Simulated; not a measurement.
**Energy of Cu along an even scaling of the cell**

System: Cu (P6₃/mmc, 2 atoms in the cell).
Method: DFT, RPBE, plane waves (420 eV) with PAW, scalar-relativistic, no spin polarisation.

The 5 runs differ only in the geometry, by an even scaling of the cell at fixed fractional positions.

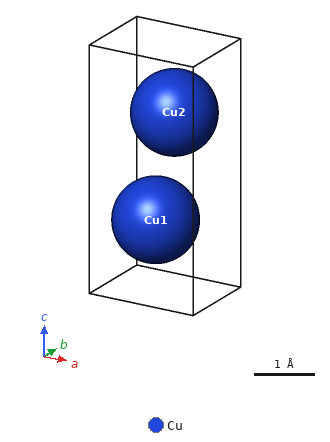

Figure 1. The structure of run 3 (spheres-only view of the cell of the calculation, seen slightly off an axis; atoms are numbered from 1 in the order of the input).

**Input of run 3**
```yaml
crystal:
  lattice:
    - [2.5971812542, 0.0, 0.0]
    - [-1.2985906271, 2.2492249444, 0.0]
    - [0.0, 0.0, 4.2518036126]
  atoms:
    - { symbol: Cu, position: [0.3333333333, 0.6666666667, 0.25] }
    - { symbol: Cu, position: [0.6666666667, 0.3333333333, 0.75] }
hamiltonian:
  xc: rpbe
  pseudopotentials:
    kind: paw
    paw:
      Cu: "pseudopotentials/Cu.paw"
basis:
  ecutwfc: 420
  fft_grid_basis: typed
kpoints:
  mp_grid: { grid: [16, 16, 8], shift: [0, 0, 0] }
magnetization:
  spin_polarized: false
scf:
  occupations: { method: fermi_dirac, width: 0.1 }
  lower_state_search: "off"
output:
  stress: true
  write_density: true
  write_potential: true
  elf: true
  volumetric_format: npy
```

Lattice vectors (Å) and fractional positions of run 3:
```
   2.597181    0.000000    0.000000
  -1.298591    2.249225    0.000000
   0.000000    0.000000    4.251804
Cu  0.333333  0.666667  0.250000
Cu  0.666667  0.333333  0.750000
```

Run 4 differs from it as follows:
```diff
-    - [2.5971812542, 0.0, 0.0]
-    - [-1.2985906271, 2.2492249444, 0.0]
-    - [0.0, 0.0, 4.2518036126]
+    - [2.6646704843, 0.0, 0.0]
+    - [-1.3323352421, 2.3076723321, 0.0]
+    - [0.0, 0.0, 4.3622891445]
```

**Results, with one run withheld**

| run | volume per atom (Å³) | free energy per atom, from the lowest run given (meV) | pressure (GPa) |
| --- | --- | --- | --- |
| 1 | 11.425 | 35.77 | 12.56 |
| 2 | 11.922 | 8.18 | 5.51 |
| 3 | 12.419 | 0.00 | −0.02 |
| 4 | 13.412 | ? | ? |
| 5 | 13.909 | 54.31 | −10.39 |

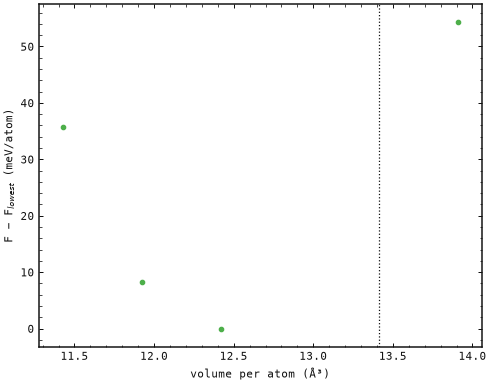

Figure 2. Free energy per atom of the runs given; the dotted line marks run 4.

What should run 4 give?

A quadratic polynomial in V^(−2/3) (the Birch–Murnaghan form), fitted to the 4 runs given, misses them by at most 0.28 meV per atom. With x = V^(−2/3) − 0.18703 Å⁻², it reads F = −0.039429 + 455.13 x + 3.0467e+05 x² (meV per atom). At run 4 it gives 25.21 meV per atom, and the run itself gives 26.02. The slope of the fit gives a pressure −dF/dV of −7.85 GPa there, and the run prints −7.75 GPa. The two needn't agree exactly: the fit is approximate, and the printed stress carries an error of its own. The fit has its minimum at 12.438 Å³ per atom, where V d²F/dV² gives 121 GPa. Cell shape and fractional positions are held, so this is the stiffness under even scaling; the relaxed bulk modulus wasn't computed.

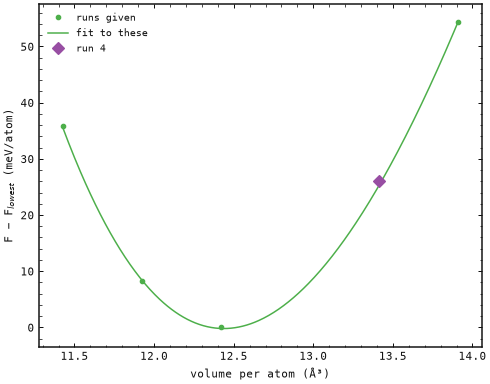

Figure 3. The fit and the withheld run.

**Output, shortened to warnings, some set-up lines, iterations and results (run 4)**
```
Basis set: ecut = 420 eV, 549 PW (Γ)
Symmetry: 24 space group operations
k-points: 150 of 2048
Initial density: superposition of atomic densities (neutral atoms: chi_scale 0, normalization atom), corrected by the library's trained network
[...]
SCF iter   1: F=—  HF=-13260.675943 eV  |F-HF|=—  |Δ(HF+E_count)|=         —  Δρ=9.09e-3  dr2=1.12e-2  ethr=1.77e-3  ⟨swp⟩=4.7  Hψ=12641  notcnv=0
SCF iter   2: F=—  HF=-13260.674083 eV  |F-HF|=—  |Δ(HF+E_count)|=   1.86e-3  Δρ=1.30e-3  dr2=2.24e-4  ethr=2.95e-5  ⟨swp⟩=2.5  Hψ=6288  notcnv=0
SCF iter   3: F=—  HF=-13260.674087 eV  |F-HF|=—  |Δ(HF+E_count)|=   4.35e-6  Δρ=1.07e-3  dr2=1.71e-4  ethr=5.90e-7  ⟨swp⟩=2.4  Hψ=5780  notcnv=0
SCF iter   4: F=—  HF=-13260.674076 eV  |F-HF|=—  |Δ(HF+E_count)|=   1.18e-5  Δρ=1.07e-4  dr2=1.60e-6  ethr=4.50e-7  ⟨swp⟩=2.3  Hψ=4563  notcnv=0
SCF iter   5: F=—  HF=-13260.674076 eV  |F-HF|=—  |Δ(HF+E_count)|=   7.52e-8  Δρ=4.48e-5  dr2=3.77e-7  ethr=4.21e-9  ⟨swp⟩=2.0  Hψ=6310  notcnv=0
SCF iter   6: F=-13260.674076 eV  HF=-13260.674076 eV  |F-HF|=9.38e-9  |Δ(HF+E_count)|=   1.76e-7  Δρ=9.28e-6  dr2=2.17e-8  ethr=2.63e-10  ⟨swp⟩=8.2  Hψ=23864  notcnv=0
SCF 1 converged in 6 iterations: F = -13260.674076 eV  dr2 = 2.17e-8
SCF converged after 6 iterations
Free energy (F): -13260.674076 eV
Harris-Foulkes:  -13260.674076 eV  (|F-HF|=9.38e-9)
Internal energy: -13260.647961 eV  (E = F + TS)
E sigma→0 (E₀):  -13260.661019 eV
Entropy (-TS):   -0.026115 eV (-13.057 meV/atom)
Fermi energy:    14.323853 eV
--- Per-component energies (eV) ---
  E_band       = -799.181906
  E_kinetic    = 596.675087
  E_local      = -8566.861967  (includes V_loc(G=0)·N_el)
  E_nonlocal   = 783.032277
  E_hartree    = 3763.187333
  E_xc         = -177.090393
  E_vxc        = -227.985616  (∫ρ·V_xc dr)
  E_paw        = -3340.519028  (= ΣΔE_a)
  E_vpaw       = -910.422693  (= ΣTr[D̂ρ^β])
  E_aug_tail   = 0.000558  (compensation charges beyond the density's cutoff)
  E_ewald      = -6318.987306
  E_core_change = -0.084522  (= ΣΔE_core)
  E_smearing   = -0.026115  (= −TS)
  E_closure    = -0.000000  (closes the sum)
  Σ components = -13260.674076   (vs F -13260.674076, Δ=0.00e0)
--- Stress (GPa, compression-positive) ---
       -7.788046      -0.000000       0.000000
       -0.000000      -7.788046       0.000000
        0.000000       0.000000      -7.671794
  P = ⅓ Tr σ = -7.7493 GPa (-77.493 kbar)
```

Time and hardware: 5 timed runs behind this (RPBE equation of state; inputs of 2 atoms) took 2.6 to 3.2 s of wall time each (median 2.8 s), on 2 threads of Arm Neoverse V1. The hosts were shared, and the program was a development build.
